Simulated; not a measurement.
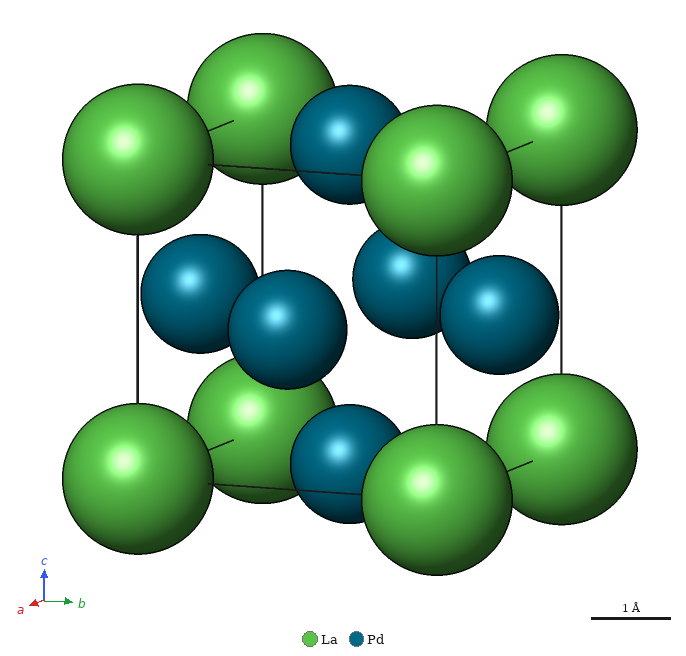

An orthographic spheres-only view of the structure, slightly off an axis. One conventional unit cell is framed, with atoms on its boundary repeated. Cell: a = 4.14 Å, b = 4.14 Å, c = 4.14 Å, α = 90.00°, β = 90.00°, γ = 90.00°.

Provenance: a generated cell, made by putting these elements into a known structure type (the compound may or may not exist in this form); not relaxed. It was the input of a calculation with the program.

> State composition, symmetry and coordination.

The compound is LaPd3. Space group Pm-3m (No. 221), lattice primitive cubic. Among the common structure types it is Cu₃Au (L1₂) type. Counting shared atoms by their share gives 1 La, 3 Pd, or 4 atoms. La is coordinated by twelve Pd in a cuboctahedral arrangement at about 2.9 Å. Pd bonds to eight Pd and four La in a cuboctahedral arrangement (about 2.9 Å to Pd, 2.9 Å to La).

Run with DFT, PAW plane waves, PBE, spin-orbit and these settings: 420 eV cutoff, an 8×8×8 mesh of k-points, Fermi-Dirac smearing of 0.15 eV, no moments seeded, so the run stays non-magnetic, spinor wavefunctions.

> Is the electronic structure metallic or gapped?

A metal: bands cross the Fermi level.

> How are the electrons shared out in a Bader analysis?

La +1.37 e; Pd -0.46 e.

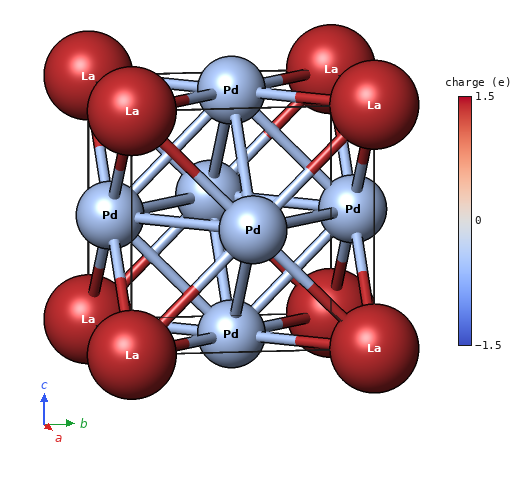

The atoms coloured by those charges. The run's cell of 4 atoms is drawn.

> Does the calculation find this structure at rest?

No. All forces vanish to within 0.01 eV/Å. The pressure is 8.6 GPa, so the cell would expand.

The run behind this (4 atoms in its input) took 1.9 min (wall time) on 2 threads (processor not recorded). The program was a development build.
